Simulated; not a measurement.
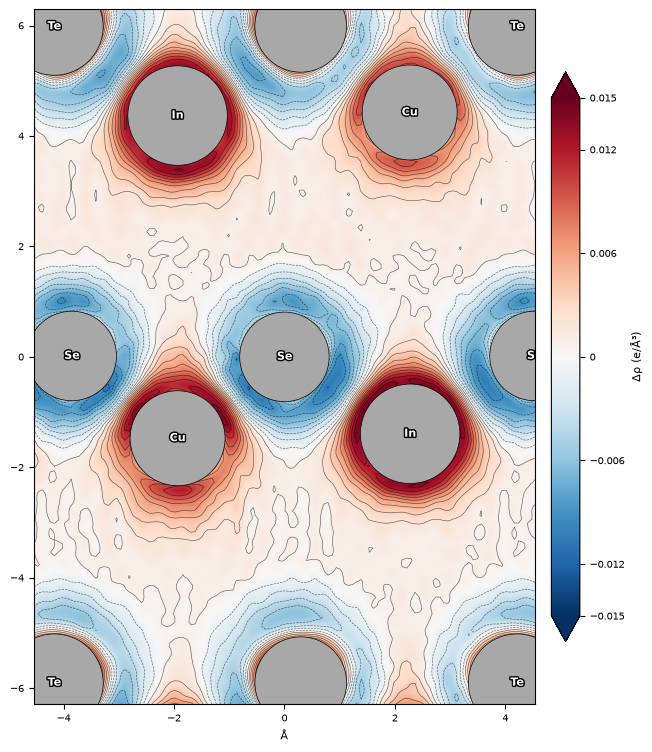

In$_{4}$Cu$_{4}$Te$_{3}$Se$_{5}$. Difference of the valence pseudo-densities of two functionals at the same geometry, on the (110) plane of the calculation cell: one of PBEsol and r2SCAN less the other.

Both computed with an electronic-structure code (plane waves, PAW), on the same k-point mesh. Grey discs cover the atomic cores.

```yaml
crystal:
  lattice:
    - [2.96458, 2.96038, -5.94299]
    - [2.96440, 2.95964, 5.94253]
    - [5.93049, -5.92152, 0.00027]
  atoms:
    - { symbol: In, position: [0.50406, 0.50489, 0.01202] }
    - { symbol: In, position: [0.99646, 0.99024, 0.49903] }
    - { symbol: In, position: [0.98806, 0.50672, 0.24962] }
    - { symbol: In, position: [0.49733, 0.98575, 0.75216] }
    - { symbol: Cu, position: [0.98844, 0.97615, 0.00428] }
    - { symbol: Cu, position: [0.51771, 0.51737, 0.48312] }
    - { symbol: Cu, position: [0.01118, 0.52043, 0.75119] }
    - { symbol: Cu, position: [0.49596, 0.99788, 0.24963] }
    - { symbol: Te, position: [0.10176, 0.34877, 0.98335] }
    - { symbol: Se, position: [0.61023, 0.86413, 0.48050] }
    - { symbol: Te, position: [0.64438, 0.39490, 0.73020] }
    - { symbol: Se, position: [0.13969, 0.88960, 0.23522] }
    - { symbol: Se, position: [0.63752, 0.88871, 0.02081] }
    - { symbol: Te, position: [0.15024, 0.39701, 0.51561] }
    - { symbol: Se, position: [0.60701, 0.35392, 0.26586] }
    - { symbol: Se, position: [0.10995, 0.86353, 0.76739] }
```

> Which was subtracted from which, and what does the map show?

It is PBEsol less r2SCAN. Against r2SCAN, PBEsol gives more density around In (+0.011 e/Å³ on average at 1.1 Å from the nucleus), more density around Cu (+0.010 e/Å³ on average at 1.0 Å from the nucleus), less density around Se (−0.008 e/Å³ on average at 1.0 Å from the nucleus) and a change of −0.006 e/Å³ at the midpoint of In–Te.

Of two timed runs behind this (inputs of 16 atoms), the shorter took 5.8 min of wall time and the longer 13 min, on 4 threads of Intel Xeon Platinum 8259CL (Skylake/Cascade Lake). Of these: PBEsol cell relaxation, 13 min. Launch command: `dft run input.yaml --threads 4 --pin off --max-ram 10240MiB --backend cpu --events-out ev --progress --plain --runs-dir out`. The hosts were shared, so the times are rough. The program was a development build.
